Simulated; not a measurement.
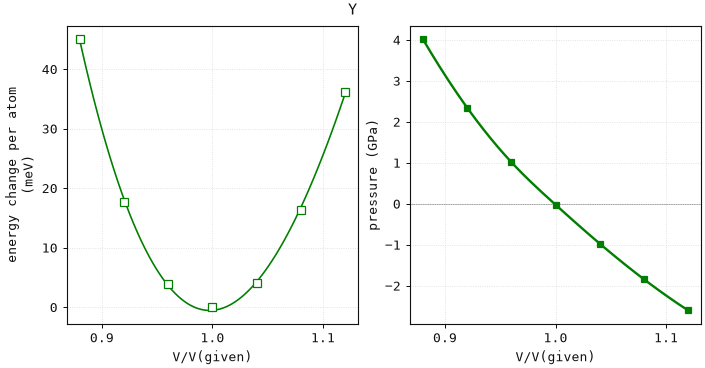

How it was computed, with an electronic-structure code: plane-wave DFT, scalar-relativistic PAW made under PBE with cores redone for the functional, no dispersion; the given relaxed cell is scaled uniformly, energy at zero smearing counts from the unscaled cell, pressure at the given Fermi-Dirac smearing is positive in compression. Level: PBE, spin-polarised. The state reached is ferromagnetic.

wave cutoff 420 eV; smearing width 0.05 eV; k mesh 11×11×11.

Cell as given: a = 3.273 Å, b = 3.273 Å, c = 3.273 Å, α = 90.00°, β = 90.00°, γ = 90.00°; 1 atom.

Caption: Energy change per atom and pressure against V/V(given) for Y, space group Pm-3m (No. 221).

V(given) is 35.08 Å³/atom.

A third-order Birch–Murnaghan fit gives V0 = 34.99 Å³/atom, B0 = 25.7 GPa. The energy change per atom is 45.06 meV at V/V(given) 0.88 and 36.13 meV at 1.12; the lowest computed point is at V/V(given) 1.00 (0.00 meV), in a single well. The pressure falls from 4.02 GPa at V/V(given) 0.88 to −2.60 GPa at 1.12, and changes sign near 1.00.

Limits of the calculation: search for a lower magnetic state is off.

Timing: 7 timed runs behind this (PBE equation of state) took 0.86 to 2.2 s of wall time each (median 1 s), on 2 threads of AMD EPYC 9R45 (Zen 5). Launch command: `dft run input.yaml --threads 2 --pin off --max-ram 6144MiB --backend cpu --events-out ev --progress --plain --runs-dir out`. The hosts were shared, so the times are rough. The program was a development build.
